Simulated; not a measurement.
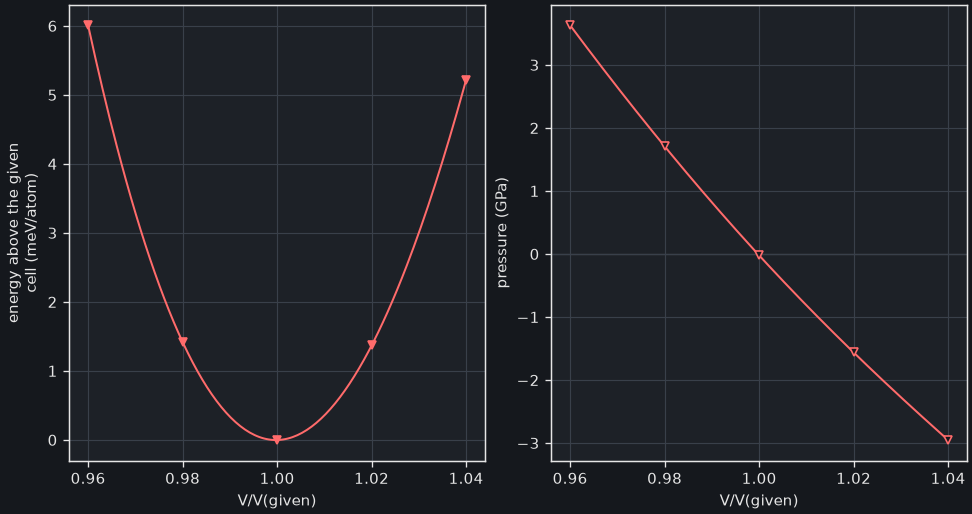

The plot gives the computed energy above the given cell and pressure against V/V(given) for CaF₂, space group Fm-3m (No. 225) (cell built by us, not taken from a database).

The given structure:
```
CELL_PARAMETERS angstrom
0.00000 2.73489 2.73489
2.73489 0.00000 2.73489
2.73489 2.73489 0.00000
ATOMIC_POSITIONS crystal
Ca 0.00000 0.00000 0.00000
F 0.25000 0.25000 0.25000
F 0.75000 0.75000 0.75000
```

Computed with an electronic-structure code: plane-wave density functional theory, PAW datasets, Gaussian smearing 0.05 eV: equation of state, the given zero-pressure cell scaled in volume with shape and atoms relaxed (as far as symmetry leaves them free). Level: PBE with D3(BJ), no spin polarisation. The state reached is without moments.

exact exchange fraction 0; fraction rule fixed; exchange screening 0 1/Å; wave cutoff 420 eV; k mesh 8×8×8.

V(given) is 13.64 Å³/atom.

Q: At which V/V(given) is the energy above the given cell least?

A: The lowest computed point is at V/V(given) 1.00 (0.00 meV/atom).

Q: How does the pressure vary with V/V(given)?

A: It falls from 3.63 GPa at V/V(given) 0.96 to −2.95 GPa at 1.04, and changes sign near 1.00.

Q: What does the calculation give for the bulk modulus?

A: 82.1 GPa.

Q: What does the calculation give for the bulk modulus pressure slope?

A: 5.17.

Run times: 5 of the runs behind this (inputs of 3 atoms) took 0.47 to 0.49 s of wall time each (median 0.47 s), on 4 threads of Arm Neoverse V1. Launch command: `dft run input.yaml --threads 4 --pin off --max-ram 8192MiB --backend cpu --events-out ev --progress --plain --runs-dir out`. The hosts were shared with other jobs. The program was a development build.
